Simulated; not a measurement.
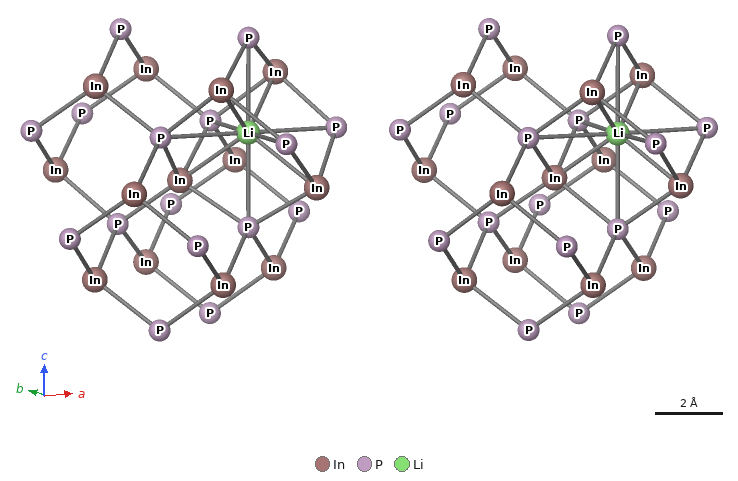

Two geometries of a defect cell of composition In₃₂P₃₂Li, drawn at one scale. One is the start of a relaxation, the other its converged end. A ball-and-stick model of the atoms within 5.8 Å of the atom that moves most (axes of the cell of the calculation (origin shifted)), seen slightly off an axis.

Level of theory: DFT, PBEsol, PAW, plane waves. Settings: plane-wave cutoff 420 eV; k-point mesh 1 × 1 × 1; mesh shifted by (0.25, 0.25, 0.25); collinear spin; atoms relaxed in a fixed cell; force threshold 0.03 eV/Å; at most 80 steps.

Q: Which of the two is the end point?

A: The left one is the relaxed one. The atom that moves furthest is an In atom (0.20 Å along [−3 3 −2]). Largest moves by element: In 0.20 Å, P 0.14 Å, Li 0.03 Å. The lattice vectors keep their values. Among the contacts that change: In–Li 2.514 → 2.718 Å, In–Li 2.540 → 2.722 Å, In–Li 2.559 → 2.730 Å, In–P 2.580 → 2.479 Å. Bond angles that change, for instance: In–P–In 108.9° → 118.8°, In–P–In 109.6° → 118.5°, P–In–P 108.0° → 114.2°. The energy falls by 0.774 eV per cell of the calculation in 3 geometry steps. Largest force component: 1.2 eV/Å at the start, 0.022 eV/Å at the end.

Cost: the PBEsol relaxation behind this (65 atoms in its input) needed 6.6 s of wall time on one NVIDIA GB200 GPU, with 8 threads of Arm Neoverse V2. The command was `dft run in.yaml --threads 8 --pin off --max-ram 118750MiB --runs-dir r --events-out ev --progress --plain --backend cuda --devices 0, --max-vram 170GiB`. The host was shared with other jobs. The program was a development build.
